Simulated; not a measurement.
System: Re, space group Fm-3m (No. 225) (one of a set of cubic test structures, which need not be the stable phase).

One of the inputs:
```
crystal:
  lattice:
    - [0.0, 1.945078142796, 1.945078142796]
    - [1.945078142796, 0.0, 1.945078142796]
    - [1.945078142796, 1.945078142796, 0.0]
  atoms:
    - { symbol: Re, position: [0, 0, 0] }
kpoints:
  mp_grid: { grid: [15, 15, 15] }
hamiltonian:
  xc: r2scan
  pseudopotentials:
    kind: all_electron
    nuclear_model: point
    lapw: { basis_error: "0.25 meV" }
scf:
  occupations: { method: fermi_dirac, width: 0.1 }
  convergence: { dr2_threshold: "1e-9 eV" }
  max_iter: 300
output:
  forces: true
  stress: true
```

Run as:
```bash
dft run input.yaml --threads 2
```

Computed with a development build: equation of state of a cubic crystal from periodic Kohn-Sham density functional theory without spin, third-order Birch-Murnaghan fit to the free energies; pressure of the converged LAPW basis. Level: r2SCAN.

```json
{"setting": "structure type", "value": "fcc"}
{"setting": "atoms in cell", "value": "1"}
{"setting": "space group number", "value": "225"}
{"setting": "lattice centring", "value": "face-centred primitive"}
{"setting": "k mesh", "value": "15×15×15"}
{"setting": "occupation method", "value": "Fermi–Dirac"}
{"setting": "occupation width", "value": "0.1 eV"}
{"setting": "datasets", "value": "all-electron LAPW"}
{"setting": "density tolerance", "value": "1e-09 eV"}
{"setting": "bands", "value": "27"}
{"setting": "dirac inner shells", "value": "no"}
{"setting": "nucleus", "value": "point"}
{"setting": "search for lower states", "value": "default"}
```

Describe the result: the energy above the lowest point and pressure against volume. The volume takes the values 13.82, 14.27, 14.72, 15.17, 15.62 Å³/atom.

A third-order Birch–Murnaghan fit gives V0 = 14.75 Å³/atom, B0 = 386 GPa and B′ = 4.4. The energy above the lowest point is 80.6 meV/atom at volume 13.82 Å³/atom and 54.9 meV/atom at 15.62 Å³/atom; the lowest computed point is at volume 14.72 Å³/atom (0.0 meV/atom). The pressure falls from 29.2 GPa at volume 13.82 Å³/atom to −19.4 GPa at 15.62 Å³/atom, and changes sign near 14.76 Å³/atom.

```tsv
volume (Å³/atom)	energy above the lowest point (meV/atom)	pressure (GPa)
13.82	80.6	29.2
14.27	20.5	14.0
14.72	0.0	1.0
15.17	13.2	-10.0
15.62	54.9	-19.4
```

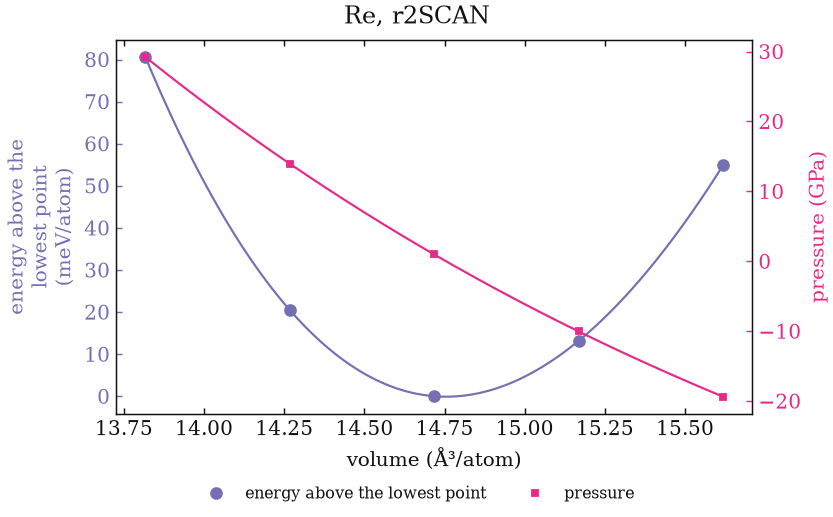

Caveats: cubic model structure, not the ambient form.
